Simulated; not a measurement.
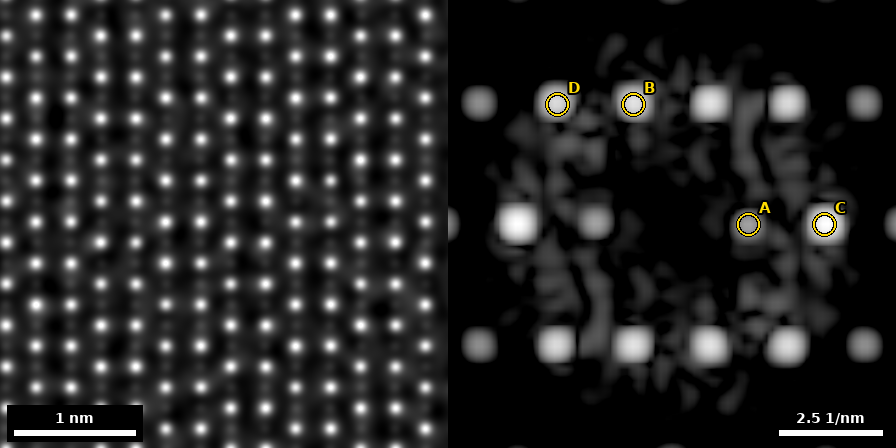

Integrated-DPC-like image of ThN (Cmcm, No. 63) along [001]. Simulated as the projected potential of neutral atoms (B = 0.3 Å²) blurred by a 0.68 Å probe, the thin-sample limit of integrated differential phase contrast. The speckle of an amorphous layer was added. Structure used: the end point of a relaxation at fixed volume with DFT PBEsol, scalar-relativistic, plane waves, PAW; the starting structure was generated, so it need not be a known form of this composition.

The right panel is the modulus of the image's Fourier transform on a logarithmic scale.

a = 3.418 Å, b = 10.725 Å, c = 3.639 Å, α = 90.00°, β = 90.00°, γ = 90.00°

### Index the marked spots and give their plane spacings (the zone axis points at the viewer; indices equivalent by symmetry, or all signs reversed, are as good).

A: (020), d = 5.36 Å; B: (-1 -1 0), d = 3.26 Å; C: (040), d = 2.68 Å; D: (-1 -3 0), d = 2.47 Å. A and B enclose 108°, and every spot obeys the zone law hu + kv + lw = 0 for [001].

Run time: the PBEsol fixed-volume relaxation behind this (4 atoms in its input) took 25 s (wall time) on 4 threads of Arm Neoverse V2, with a peak memory of 0.53 GiB. The host was shared, so the time is rough. The program was a development build.
